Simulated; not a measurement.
## Electronic structure of InAs in real space

```cif
data_structure
_symmetry_space_group_name_H-M 'P 1'
_symmetry_Int_Tables_number 1
_cell_length_a 4.5949
_cell_length_b 4.5949
_cell_length_c 5.9345
_cell_angle_alpha 90.000
_cell_angle_beta 90.000
_cell_angle_gamma 120.000
_cell_volume 108.51
loop_
_atom_site_label
_atom_site_type_symbol
_atom_site_fract_x
_atom_site_fract_y
_atom_site_fract_z
_atom_site_occupancy
In1 In 0.33333 0.66667 0.25000 1
In2 In 0.66667 0.33333 0.75000 1
As1 As 0.66667 0.33333 0.25000 1
As2 As 0.33333 0.66667 0.75000 1
```

Space group P6₃/mmc; started from the h-MgO (five-fold) prototype, which need not be the ambient phase.

All numbers below come from DFT, r2SCAN+rVV10, plane waves, PAW.

In a PAW calculation such maps are meaningful between the atoms, not at the nuclei.

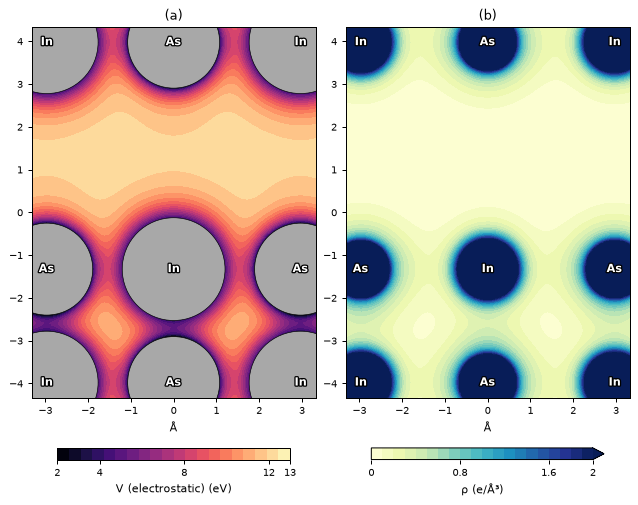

Figure 1. (a) electrostatic potential (local pseudopotential plus Hartree) felt by an electron; (b) valence pseudo-density on the (110) plane of the conventional cell. Grey discs cover the atomic cores in the potential map.

Interpret the plot.

Answer.
- Atoms in the plane: In and As.
- In–As (2.65 Å): ρ at the midpoint is about 0.39 e/Å³.
- In–As (2.97 Å): the density is about 0.23 e/Å³ at the midpoint.
- Between the atoms the lowest density in this plane is 0.008 e/Å³.
- Outside the cores the potential energy rises away from the atoms and is highest about 3.0 Å from the nearest atoms; its zero is arbitrary.

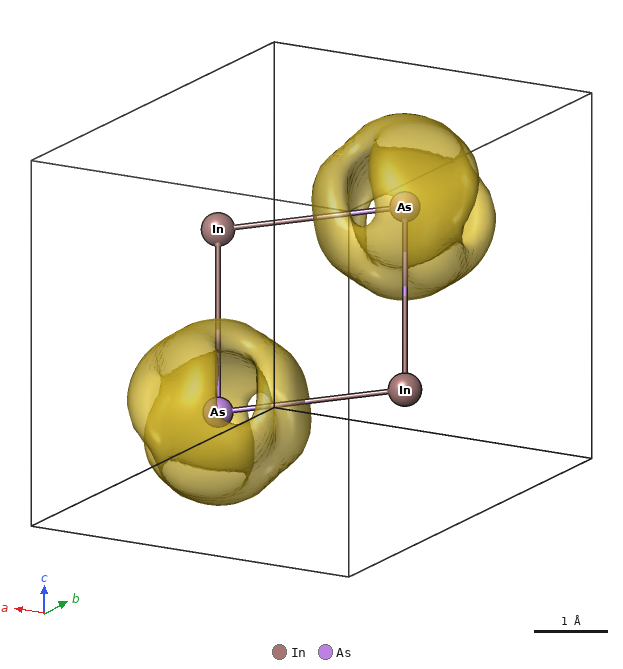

Figure 2. Isosurface of the ELF at 0.65 (yellow), seen at an oblique angle. Core shells and regions of very low density are left out. Sticks mark near contacts.

Where are the electrons localised?

Answer. The ELF exceeds this value in two regions wrapped around As (the valence shell of each), counted in one cell of 4 atoms. Any copies at cell faces, edges or corners count once.


In–As (2.65 Å): the ELF is about 0.55 at the midpoint. In–As (2.97 Å): the ELF is about 0.45 at the midpoint and 0.20 at its lowest between the atoms.

Timing: the r2SCAN+rVV10 single point behind this (4 atoms in its input) took 19 s (wall time) on 2 threads of AMD EPYC 7R13 (Zen 3), with a peak memory of 0.95 GiB. The command was `dft run input.yaml --threads 2 --pin off --max-ram 20275MiB --backend cpu --events-out ev --progress --plain --runs-dir out`. The host was shared with other jobs. The program was a development build.
